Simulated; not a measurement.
# CdF2: what the fields show

The calculation's input:

```
crystal:
  lattice:
    - [1.9247055084, 1.1112292434, 3.1448134107]
    - [-1.9247055084, 1.1112292434, 3.1448134107]
    - [0.0, -2.2224584868, 3.1448134107]
  atoms:
    - { symbol: Cd, position: [0.0, 0.0, 0.0] }
    - { symbol: F, position: [0.7500104912, 0.7500104912, 0.7500104912] }
    - { symbol: F, position: [0.2499895088, 0.2499895088, 0.2499895088] }
basis:
  ecutwfc: 500
kpoints:
  mp_grid: { grid: [9, 9, 9] }
  band_path:
    path:
      - [[0.0, 0.0, 0.0], [0.5, 0.5, 0.5], [0.75009444, 0.24990556, 0.5]]
      - [[0.5, -0.24990556, 0.24990556], [0.5, 0.0, 0.0], [0.0, 0.0, 0.0], [0.37495278, -0.37495278, 0.0]]
      - [[0.62504722, 0.0, 0.37495278], [0.5, 0.0, 0.5], [0.0, 0.0, 0.0]]
    npoints: 14
hamiltonian:
  xc: r2scan
scf:
  occupations: { method: gaussian, width: 0.02 }
  n_extra_bands: 7
output:
  forces: true
  stress: true
  eigenvalues: true
  populations: true
  dos: { projected: true, de: 0.02, nscf_kmesh: { grid: [14, 14, 14] } }
  bader: true
  write_density: true
  write_potential: true
  elf: true
  volumetric_format: npy
```

Command:

```sh
dft run input.yaml --threads 1 --pin off --max-ram 2048MiB --backend cpu --events-out ev --progress --plain --runs-dir out
```

Below, planes, directions and counts refer to the conventional cell (a = 5.44 Å, b = 5.44 Å, c = 5.44 Å, α = 89.98°, β = 89.98°, γ = 89.98°).

Space group Fm-3m (the run itself found R-3m); a structure generated by program, which may or may not match a known phase; computed pressure about −3 GPa in this cell.

The calculation used DFT r2SCAN, scalar-relativistic, plane waves, PAW.

The density is the valence pseudo-density of a PAW calculation; it isn't the true density close to the nuclei.

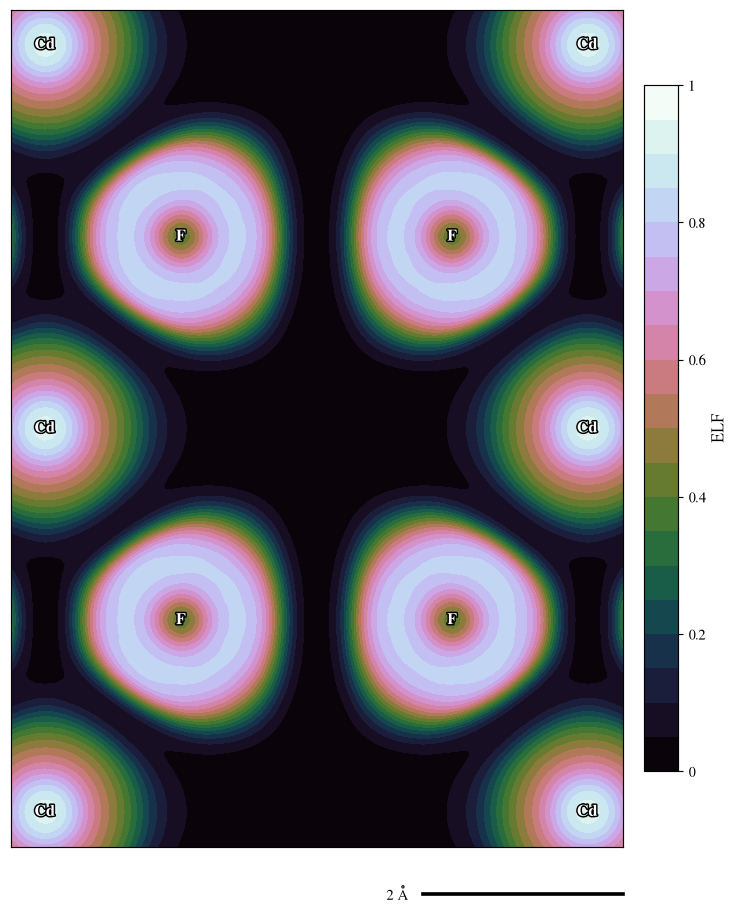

Figure 1. ELF on the (101) plane of the conventional cell.

What does the map show?

Answer. The section cuts through Cd and F sites.
Cd–F (2.36 Å): the ELF is about 0.05 at the midpoint; no shared electron pair shows on this line.
The features right at Cd lie inside the PAW spheres, where the map follows smoothed inner orbitals and isn't to be read closely.

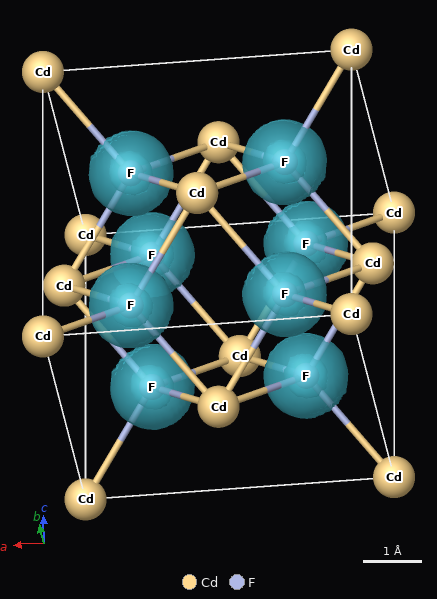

Figure 2. Isosurface of the electron localisation function at 0.75 (cyan), seen at an oblique angle. Only the valence region is drawn (cores and ρ < 0.01 e/Å³ removed). Sticks mark near contacts.

Where are the electrons localised?

Answer. The surface consists of eight regions wrapped around F (the valence shell of each), counted in one cell of 12 atoms. Regions shared between cells count once.

What Bader charges does the calculation give?

Answer. Electrons move from Cd towards F. Bader charges: Cd +1.54 and F −0.77 e.

Does the calculation give a band gap?

Answer. It is gapped, with a Kohn–Sham gap of 3.7 eV on the k-point mesh (the band edges may lie off the mesh, which would make the gap smaller).

Cost: the r2SCAN single point behind this (3 atoms in its input) needed 38 s of wall time on one thread of Arm Neoverse V2, with a peak memory of 0.51 GiB. The host was shared, and the program was a development build.
